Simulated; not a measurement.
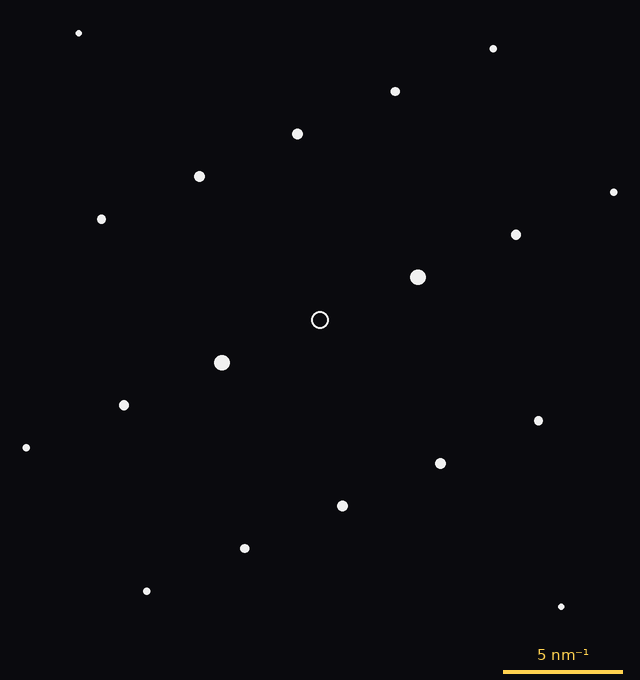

Kinematic zone-axis pattern, calculated for 120 keV electrons with B = 0.8 Å².

Phase: Mo, space group Fddd (No. 70), a = 2.640 Å, b = 5.432 Å, c = 8.876 Å. Structure: the end point of a relaxation with DFT, r2SCAN, plane waves (500 eV) with PAW, scalar-relativistic; the starting structure was generated, so it need not be a known form of this composition.

```
Mo
1.0
     2.64036    0.00000    0.00000
     0.00000    5.43240    0.00000
     0.00000    0.00000    8.87633
Mo
8
Direct
  0.25000 0.25000 0.75000
  0.50000 0.00000 0.00000
  0.25000 0.75000 0.25000
  0.50000 0.50000 0.50000
  0.75000 0.25000 0.25000
  0.00000 0.00000 0.50000
  0.75000 0.75000 0.75000
  0.00000 0.50000 0.00000
```

> Measure the pattern against the scale bar and name the zone.

The spots form a centred rectangular net whose two shortest vectors correspond to d = 2.22 Å and 1.27 Å, 73.4° apart. They index as 0 0 4 and 2 0 2, so the zone axis is [010].

> Which reflections of this zone are missing, and why?

The lattice centring (F) removes all reflections that break h + k = 2n, h + l = 2n; a glide plane extinguishes reflections such as 0 0 2, 0 0 6, 2 0 0.

The r2SCAN relaxation behind this (2 atoms in its input) took 9.4 min of wall time on one thread of Intel Xeon Platinum 8259CL (Skylake/Cascade Lake). Launch command: `dft run input.yaml --threads 1 --pin off --max-ram 3584MiB --backend cpu --events-out ev --progress --plain --runs-dir out`. The host was shared, and the program was a development build.
